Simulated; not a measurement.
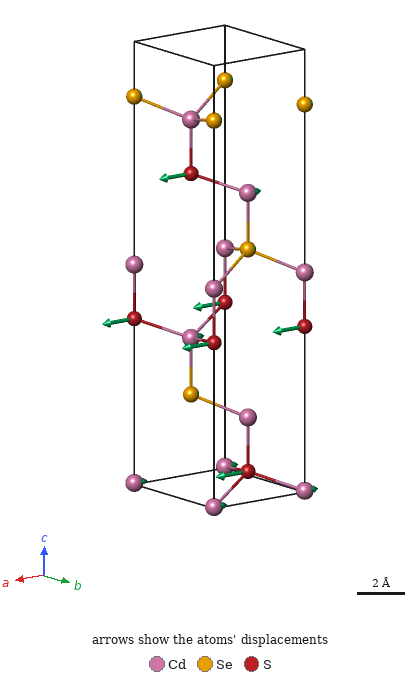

Phonons of a crystal of Cd₂SeS (a generated structure), at the zone centre. The optical levels lie at 38 (×2), 125, 164, 164 (×2), 212 (×2), 247 cm⁻¹. One mode is drawn. The green arrows are the displacements of the atoms (eigenvector over the root of the mass), of arbitrary overall length and sign. Style: ball-and-stick. Shown: the conventional cell (3 times the calculation's cell), from a free direction. Lengths and directions refer to the drawn axes.

Computed with DFT PBE, scalar-relativistic, plane waves, PAW. (plane-wave cutoff 420 eV; k-point mesh 6 × 6 × 6; occupations fixed; no spin polarisation)

Frequencies are those without the non-analytic (LO–TO) term.

To which level does it belong?

Answer. The level at 212 cm⁻¹. This is the E mode (doubly degenerate; one member of the set is drawn), optical level 5 of 6, counted from below, infrared- and Raman-active by symmetry. All motion is along a; it stretches the Cd–S bonds (2.60 Å); the kinetic energy is shared as S 81 %, Cd 18 %, Se 1 %. Its infrared intensity is 8.5 (D/Å)²/amu for the set.

Time and hardware: the PBE phonon run behind this needed 18 min of wall time on one thread of Intel Xeon 6975P-C (Granite Rapids), with a peak memory of 1.5 GiB. Launch command: `dft run input.yaml --threads 1 --pin off --max-ram 2560MiB --backend cpu --events-out ev --progress --plain --runs-dir out`. The host was shared with other jobs. The program was a development build.
